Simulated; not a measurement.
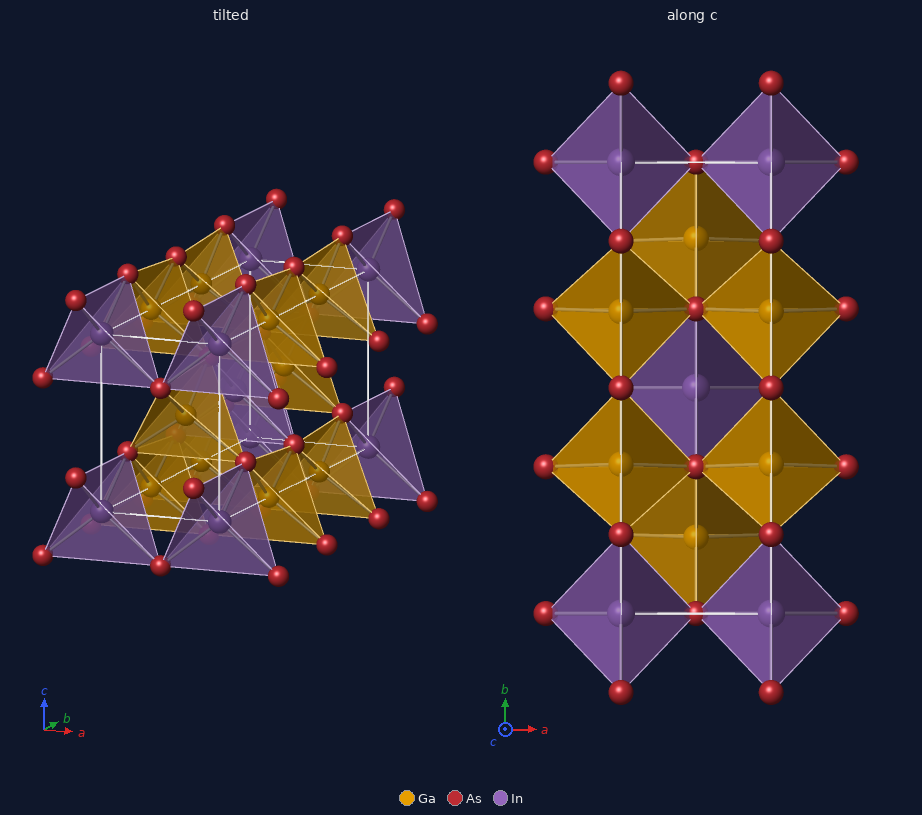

We look at a polyhedral model of the crystal slightly off an axis and along the c axis. Thin lines show the conventional unit cell, with boundary atoms drawn in all their periodic places. Some atoms of the next cells are drawn as well.

InGa$_{2}$As$_{3}$, space group Imm2 (No. 44), a = 4.101 Å, b = 12.323 Å, c = 5.828 Å, α = 90.00°, β = 90.00°, γ = 90.00°. The cell started as a structure type filled with these elements by a generator (whether the compound takes this form wasn't checked). Earlier steps of the study may have refined or changed the cell and positions. It was the input of a calculation with the program.

This one geometry was computed with an electronic-structure code (DFT, plane waves, PAW) at three levels of theory: PBE, HSE06 and r2SCAN. It was relaxed beforehand with r2SCAN.

Which level gives the highest pressure at this volume, and what does that say about its equilibrium volume?

Answer. Highest: PBE (2.5 GPa), which points to the largest equilibrium volume. Lowest, with the smallest volume: HSE06 (0.3 GPa) and r2SCAN (0.0 GPa). Levels within 0.5 GPa of each other can't be told apart.

How does the band gap change with the level of theory?

Answer. PBE: a gap of 0.05 eV, direct; r2SCAN: a gap of 0.51 eV, direct; HSE06: a gap of 0.88 eV, direct.

Collect the results in a table.

Answer.
| level | cutoff (eV) | k-mesh of the run's cell | gap (eV) | pressure (GPa) |
| --- | --- | --- | --- | --- |
| PBE | 420 | 8×8×8 | 0.05 | 2.5 |
| HSE06 | 420 | 4×4×4 | 0.88 | 0.3 |
| r2SCAN | 500 | 8×8×8 | 0.51 | 0.0 |

Gaps are taken on the k-mesh, the band path or extra points of each run.

Wall times with 6 atoms in the input: PBE band structure, 45 s on 2 threads; r2SCAN single point, 55 s on 2 threads; HSE06 single point, 2.8 min on one NVIDIA H100 GPU, with 2 threads. They ran on 2 threads of AMD EPYC 7R13 (Zen 3), plus one NVIDIA H100 GPU for one of the runs. The times give a sense of scale, and aren't a controlled comparison. The hosts were shared with other jobs. The program was a development build.
